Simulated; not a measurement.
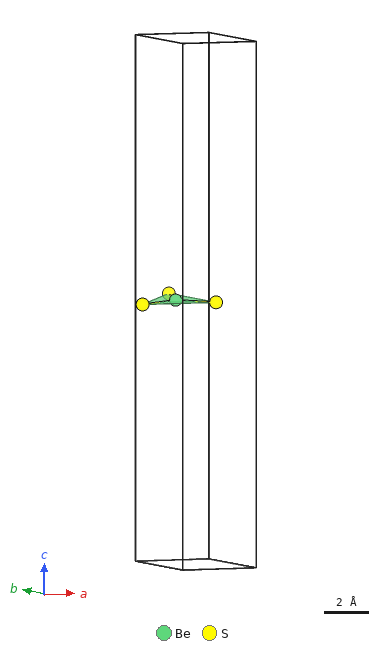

The figure gives a polyhedral picture of the atoms, viewed from the side at a slight tilt. Thin lines show the simulation cell, with boundary atoms drawn in all their periodic places. Some atoms of the next cells are drawn as well.

BeS, a = 3.45 Å, b = 3.42 Å, c = 24.60 Å, α = 90.00°, β = 90.00°, γ = 119.14°.

Run with DFT, PBE, plane waves, PAW and these settings: plane waves up to 420 eV, Brillouin-zone sampling on a 12×12×1 mesh, Fermi-Dirac smearing of 0.02 eV, no spin polarisation.

> What does the calculation say: metal or gapped?

An insulator at this level, with a gap of 4.43 eV, indirect; the smallest direct gap is 4.61 eV.

The starting point was a structure type filled with these elements by a generator (whether the compound takes this form wasn't checked). The cell was then strained or its atoms displaced on purpose. An electronic-structure calculation with the program was run on it.
